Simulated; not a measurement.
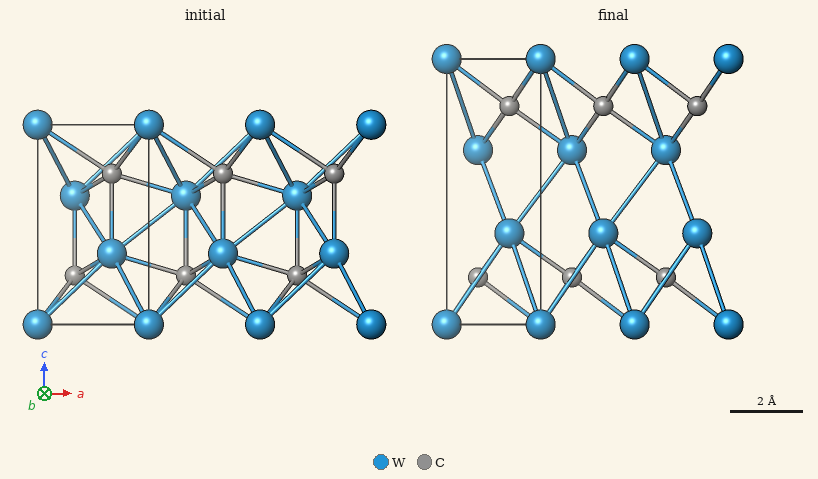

The structure of a crystal of W$_{3}$C$_{2}$ (built on the A-type sesquioxide_164 type) (coarse preliminary run) before (left) and after (right) a relaxation, at one scale.

A ball-and-stick model of the cell of the calculation, repeated 3 × 1 × 1 with one cell outlined, seen along the b axis.

Case: A-type sesquioxide type (P-3m1, No. 164).

Level of theory: DFT PBE, scalar-relativistic, plane waves, PAW.

The input:
```yaml
crystal:
  lattice:
    - [3.5791675554, 0.0, 0.0]
    - [-1.7895837777, 3.0996500274, 0.0]
    - [0.0, 0.0, 5.5686033286]
  atoms:
    - { symbol: W, position: [0.0, 0.0, 0.0] }
    - { symbol: W, position: [0.3333333333, 0.6666666667, 0.645] }
    - { symbol: W, position: [0.6666666667, 0.3333333333, 0.355] }
    - { symbol: C, position: [0.3333333333, 0.6666666667, 0.245] }
    - { symbol: C, position: [0.6666666667, 0.3333333333, 0.755] }
basis:
  ecutwfc: 420
kpoints:
  mp_grid: { grid: [6, 6, 4] }
hamiltonian:
  xc: pbe
scf:
  occupations: { method: gaussian, width: 0.1 }
  lower_state_search: "off"
output:
  forces: true
  stress: true
  eigenvalues: true
relax:
  adjacent_minimum: "off"
  f_tol: 0.04
  max_steps: 70
  cell: { stress_tol: 0.4 }
```

Run as
```bash
dft run input.yaml --threads 1 --pin off --max-ram 2560MiB --backend cpu --events-out ev --progress --plain --runs-dir out
```

Question: Summarise the run.

Answer: The largest moves relative to the cell, 0.50 Å, are those of C4 and C5. C4 goes along −c. By element the largest moves are C 0.50 Å, W 0.09 Å. The drawn cell changes as follows: a = b 3.579 → 3.025 Å (−15.5 %), c 5.569 → 7.402 Å (+32.9 %); the volume changes by −5.1 %. Some distances before and after: W2–C4 2.227 → 3.546 Å, W1–W1 3.579 → 3.025 Å, W1–C4 2.476 → 2.185 Å, W2–W3 2.623 → 2.902 Å. Near contacts open: W2–C4 (2.23 → 3.55 Å), W3–C5 (2.23 → 3.55 Å). Bond angles that change, for instance: W3–C4–W3 112.3° → 90.2°, W1–C4–W3 75.9° → 91.1°, W1–C4–W3 163.1° → 178.2°. The space group stays P-3m1 (No. 164). Over 15 accepted moves (18 points after the start) the energy falls by 2.842 eV per cell of the calculation. Largest force component: 2.3 eV/Å at the start, 0.0013 eV/Å at the end. Pressure: −2.08 GPa at the start and 0.03 GPa at the end. The line search rejected the trial step at point 12 of the run, counted from 0. The SCF was repeated twice at an unchanged geometry on a basis and grid sized afresh for the cell, which shifted the energy by 0.200 eV per cell of the calculation at most. The run took roughly 100 core-seconds on a shared host.
